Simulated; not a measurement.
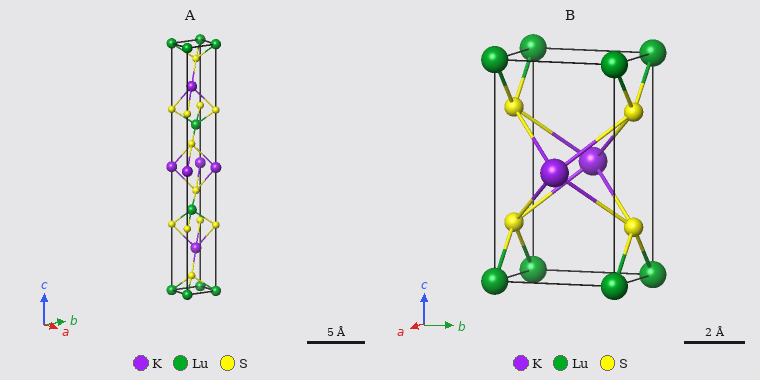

Two structures of KLuS₂, each relaxed to rest (conventional cells in solid outline, small ones repeated, not to one scale). Method: DFT PBE, scalar-relativistic, plane waves, PAW, without spin polarisation.

### Characterise the two forms.

A: α-NaFeO₂ type, R-3m. B: 4 atoms a cell on a primitive orthorhombic lattice, Pmmm.

### Compare their energies: which is lower?

A is lower, by 473 meV/atom at this level of theory (energies at zero smearing). Volumes: A 25.1, B 30.2 Å³/atom.

One or both may be structure types tried for this composition rather than known phases.

Of two timed runs behind this (inputs of 4 atoms), the shorter needed 63 s of wall time and the longer 1.8 min, on 1 to 2 threads of Arm Neoverse V1. The hosts were shared, and the program was a development build.
